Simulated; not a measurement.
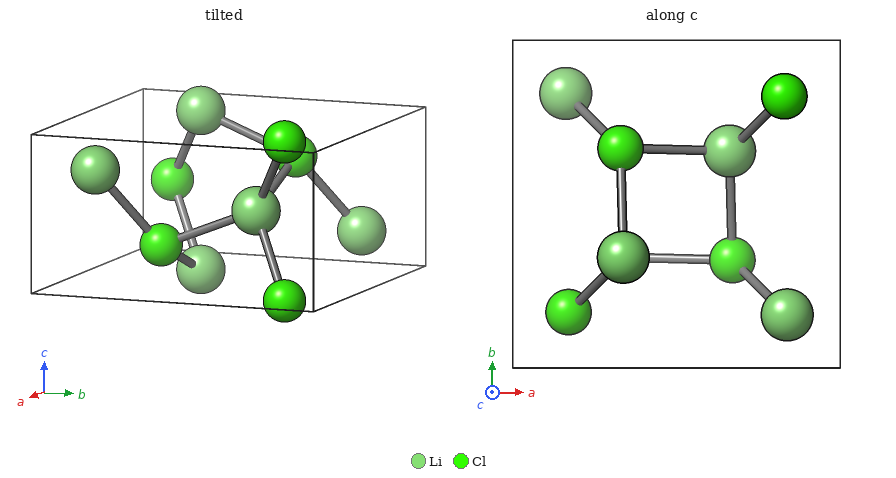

Crystal structure, ball-and-stick style, seen slightly off an axis and along the c axis. The wireframe shows the conventional unit cell.

LiCl, space group P4_12_12 (No. 92), a = 6.788 Å, b = 6.788 Å, c = 3.602 Å, α = 90.00°, β = 90.00°, γ = 90.00°. The cell started as a structure type filled with these elements by a generator (whether the compound takes this form wasn't checked). Earlier steps of the study may have refined or changed the cell and positions. It was the input of a calculation with the program.

This one geometry was computed with an electronic-structure code (DFT, plane waves, PAW) at three levels of theory: LDA, PBE and r2SCAN.

### Which level gives the highest pressure at this volume, and what does that say about its equilibrium volume?

Highest: PBE (0.0 GPa), which points to the largest equilibrium volume. Lowest, with the smallest volume: LDA (-2.5 GPa). Levels within 0.5 GPa of each other can't be told apart.

### How does the band gap change with the level of theory?

LDA: a gap of 5.27 eV, indirect; PBE: a gap of 5.67 eV, indirect; r2SCAN: a gap of 6.28 eV, indirect.

### Collect the results in a table.

| level | cutoff (eV) | k-mesh of the run's cell | gap (eV) | pressure (GPa) |
| --- | --- | --- | --- | --- |
| LDA | 420 | 4×4×6 | 5.27 | -2.5 |
| PBE | 420 | 4×4×6 | 5.67 | 0.0 |
| r2SCAN | 500 | 4×4×6 | 6.28 | -0.5 |

Gaps are taken on the k-mesh, the band path or extra points of each run.

Wall-clock times with 8 atoms in the input: PBE single point, 2.2 min; LDA single point, 2.3 min; r2SCAN single point, 3.1 min. They ran on one thread of Arm Neoverse V2. Launch command: `dft run input.yaml --threads 1 --pin off --max-ram 2560MiB --backend cpu --events-out ev --progress --plain --runs-dir out`. Each time covers all that its run computed. The hosts were shared with other jobs. The program was a development build.
